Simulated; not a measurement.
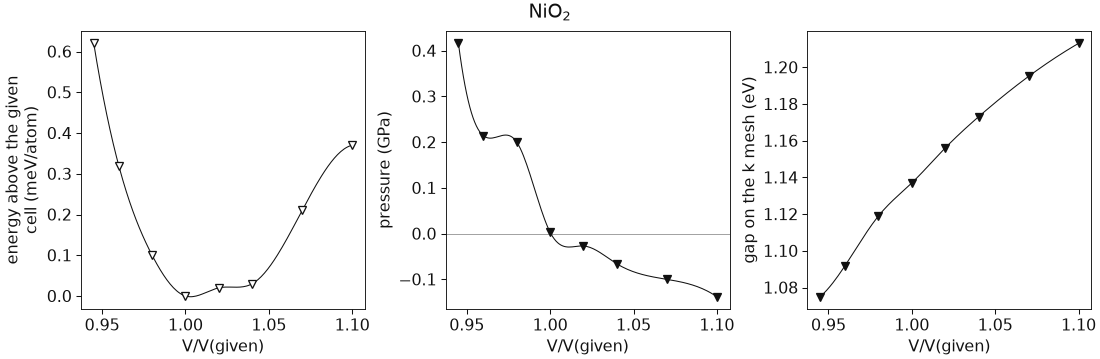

The plot gives the computed energy above the given cell, pressure and gap on the k mesh against V/V(given) for NiO₂, space group P-3m1 (No. 164) (cell built by us, not taken from a database).

Cell as given: a = 2.821 Å, b = 2.821 Å, c = 5.355 Å, α = 90.00°, β = 90.00°, γ = 120.00°; 3 atoms.

Method: plane-wave density functional theory, PAW datasets, Gaussian smearing 0.05 eV: equation of state, the given cell scaled in volume with shape and atoms relaxed at each volume (as far as symmetry leaves them free). Level: PBE, collinear spin. The state reached is without moments.

- PAW set: soft_2
- wave cutoff: 420 eV
- k mesh: 14×14×6

V(given) is 12.30 Å³/atom.

Where is the energy above the given cell lowest, and are there other minima?

Answer. The lowest computed point is at V/V(given) 1.000 (0.00 meV/atom), in a single well.

What does the pressure do across the range?

Answer. It falls from 0.416 GPa at V/V(given) 0.945 to −0.138 GPa at 1.100, and changes sign near 1.002.

Limits of the calculation: no dispersion term, layers or molecules are underbound; no fit given, since scatter or the place of the minimum failed its tests; not tested for a lower state; in some of the runs the starting moments died away.

The computed values:

| V/V(given) | energy above the given cell (meV/atom) | pressure (GPa) | gap on the k mesh (eV) |
| --- | --- | --- | --- |
| 0.945 | 0.62 | 0.416 | 1.075 |
| 0.960 | 0.32 | 0.214 | 1.092 |
| 0.980 | 0.10 | 0.200 | 1.119 |
| 1.000 | 0.00 | 0.003 | 1.137 |
| 1.020 | 0.02 | −0.027 | 1.156 |
| 1.040 | 0.03 | −0.066 | 1.173 |
| 1.070 | 0.21 | −0.100 | 1.195 |
| 1.100 | 0.37 | −0.138 | 1.213 |

Time and hardware: 8 of the runs behind this (inputs of 3 atoms) took 24 to 49 s of wall time each (median 41 s), on 2 threads of Arm Neoverse V2. Launch command: `dft run input.yaml --threads 2 --pin off --max-ram 2662MiB --backend cpu --events-out ev --progress --plain --runs-dir out`. The hosts were shared with other jobs. The program was a development build.
